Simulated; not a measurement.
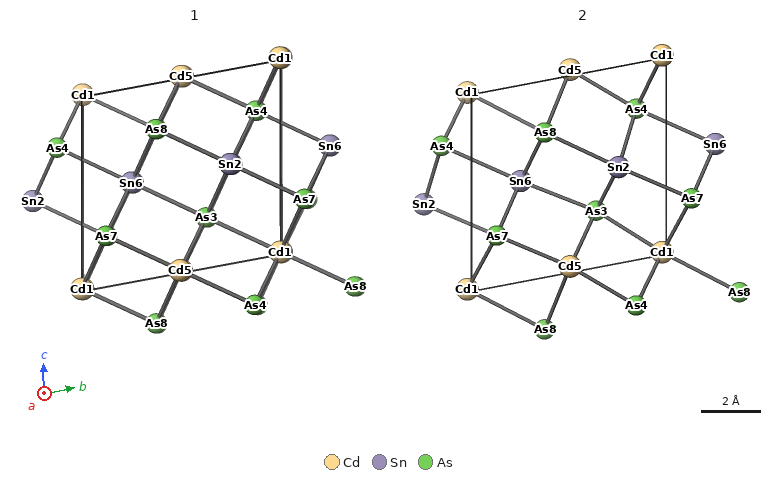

Two geometries of a crystal of CdSnAs₂ (built on the LiGaO2-166 type type), drawn at one scale. One is the start of a relaxation, the other its converged end. Style: ball-and-stick. Shown: the cell of the calculation, reduced to other axes, along the a axis. Lengths and directions refer to the drawn axes.

Level of theory: DFT, PBEsol, plane waves, PAW. Set-up: plane-wave cutoff 420 eV; k-point mesh 6 × 4 × 6; occupations fermi dirac; smearing width 0.05 eV; no spin polarisation; cell and atoms relaxed; force threshold 0.01 eV/Å; at most 120 steps.

Q: Which of the two is the end point?

A: Structure 1 is the relaxed one. Case: shaken. After 5 accepted moves (6 points after the start) the energy has fallen by 70.2 meV per atom. The largest force component goes from 1.5 to 0.00062 eV/Å. Pressure: 2.94 GPa at the start and 0.00 GPa at the end. At 1 point the geometry stayed and the basis and grid were re-selected for the new cell (energy shift of less than 0.05 meV per atom at most each time). The largest move relative to the cell is that of As3, 0.24 Å along [0 −1 −2]. Largest moves by element: As 0.24 Å, Cd 0.20 Å, Sn 0.16 Å. The drawn cell changes as follows: a 3.908 → 3.916 Å (+0.2 %), b 6.812 → 6.938 Å (+1.9 %), c 7.033 → 6.953 Å (−1.1 %), α 79.2° → 79.8°, β 74.0° → 73.6°, γ 88.5° → 90.0°; the volume changes by +0.8 %. Among the contacts that change: Cd5–As8 3.201 → 2.807 Å, Sn2–As3 2.538 → 2.815 Å, Sn2–As3 (another image) 2.622 → 2.816 Å, Cd1–As7 2.989 → 2.807 Å. Bond angles that change, for instance: As4–Cd5–As7 168.0° → 180.0°, Cd5–As8–Sn6 168.0° → 179.8°, Sn2–As4–Cd5 101.3° → 89.9°. The space group (tolerance 0.01 Å) goes from P1 (No. 1) to C2/m (No. 12). Cost: 5.2 min on 2 threads of Arm Neoverse V2, with other jobs on the host, peak memory 0.99 GiB.
